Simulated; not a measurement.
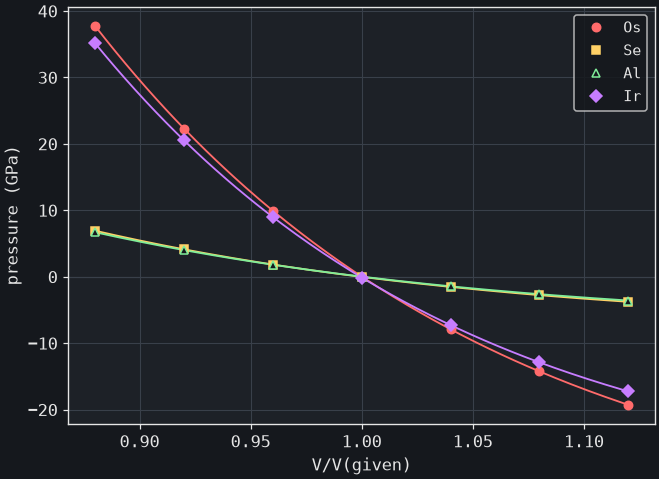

**Figure.** Pressure against V/V(given), with one curve for each element, for Al, Ir, Os and Se (all in space group Fd-3m (No. 227)).

Settings that differ: Os: k mesh 11×11×11; Se: k mesh 10×10×10; Al: k mesh 10×10×10; Ir: k mesh 11×11×11; V(given) differs: Os 21.01 Å³/atom, Se 31.11 Å³/atom, Al 27.37 Å³/atom, Ir 21.11 Å³/atom.

The fitted equilibrium volumes, smallest first, are Os 21.00, Ir 21.07, Al 27.32, Se 31.07 Å³/atom. The fitted bulk moduli, smallest first, are Al 40, Se 42, Ir 203, Os 221 GPa. For Os, the pressure falls from 37.74 GPa at V/V(given) 0.88 to −19.29 GPa at 1.12, and changes sign near 1.00. For Se, the pressure falls from 6.92 GPa at V/V(given) 0.88 to −3.78 GPa at 1.12, and changes sign near 1.00. For Al, the pressure falls from 6.69 GPa at V/V(given) 0.88 to −3.59 GPa at 1.12, and changes sign near 1.00.

Calculation: plane-wave DFT, scalar-relativistic PAW made under PBE with cores redone for the functional, no dispersion; the given relaxed cell is scaled uniformly, energy at zero smearing counts from the unscaled cell, pressure at the given Fermi-Dirac smearing is positive in compression. Level: r2SCAN, no spin polarisation.

| setting | value |
| --- | --- |
| wave cutoff | 500 eV |
| smearing width | 0.1 eV |

One of the inputs:
```
crystal:
  lattice:
    - [0.0, 2.8880144478, 2.8880144478]
    - [2.8880144478, 0.0, 2.8880144478]
    - [2.8880144478, 2.8880144478, 0.0]
  atoms:
    - { symbol: Al, position: [0.125, 0.125, 0.125] }
    - { symbol: Al, position: [0.875, 0.875, 0.875] }
hamiltonian:
  xc: r2scan
  pseudopotentials:
    kind: paw
    paw:
      Al: "pseudopotentials/Al.paw"
basis:
  ecutwfc: 500
  fft_grid_basis: typed
kpoints:
  mp_grid: { grid: [10, 10, 10], shift: [0, 0, 0] }
magnetization:
  spin_polarized: false
scf:
  occupations: { method: fermi_dirac, width: 0.1 }
  lower_state_search: "off"
output:
  stress: true
```

Launched with:
```bash
dft run input.yaml --threads 1 --pin off --max-ram 3584MiB --backend cpu --events-out ev --progress --plain --runs-dir out
```

Timing: 28 timed runs behind this (r2SCAN equation of state; inputs of 2 atoms) needed 3.3 to 14 s of wall time each (median 8.8 s), on one thread of Intel Xeon Platinum 8259CL (Skylake/Cascade Lake). The hosts were shared, so the times are rough. The program was a development build.
